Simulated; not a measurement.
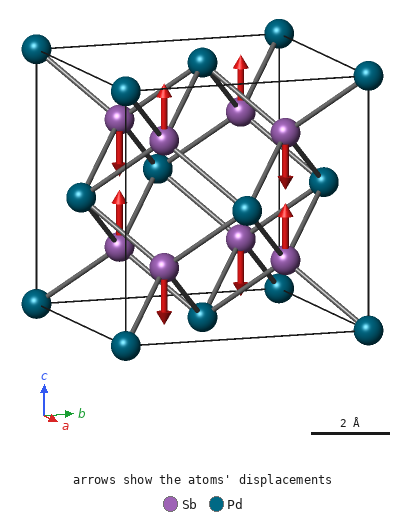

Phonons of a crystal of Sb2Pd (a generated structure), space group Fm-3m (No. 225), at the zone centre. The optical levels lie at 108 (×3), 115 (×3) cm⁻¹. One mode is drawn. The red arrows are the displacements of the atoms (eigenvector over the root of the mass), of arbitrary overall length and sign. Style: ball-and-stick. Shown: the conventional cell (4 times the calculation's cell), slightly off an axis. Lengths and directions refer to the drawn axes.

All numbers below come from an electronic-structure code, DFT PBE, scalar-relativistic, plane waves, PAW. Set-up: plane-wave cutoff 420 eV; k-point mesh 12 × 12 × 12; occupations fermi dirac; smearing width 0.15 eV; no spin polarisation.

The frequencies depend somewhat on the k-mesh and the smearing.

Q: To which level does it belong?

A: The level at 108 cm⁻¹. This is the T₂g mode (triply degenerate; one member of the set is drawn), the lowest optical level, Raman-active by symmetry. The Pd atoms stay at rest; atoms of one kind move against one another, with no net shift of their sublattice.

Time and hardware: the PBE phonon run behind this took 98 s of wall time on one thread of Arm Neoverse V2, with a peak memory of 1.2 GiB. Command: `dft run input.yaml --threads 1 --pin off --max-ram 2048MiB --backend cpu --events-out ev --progress --plain --runs-dir out`. The host was shared, so the time is rough. The program was a development build.
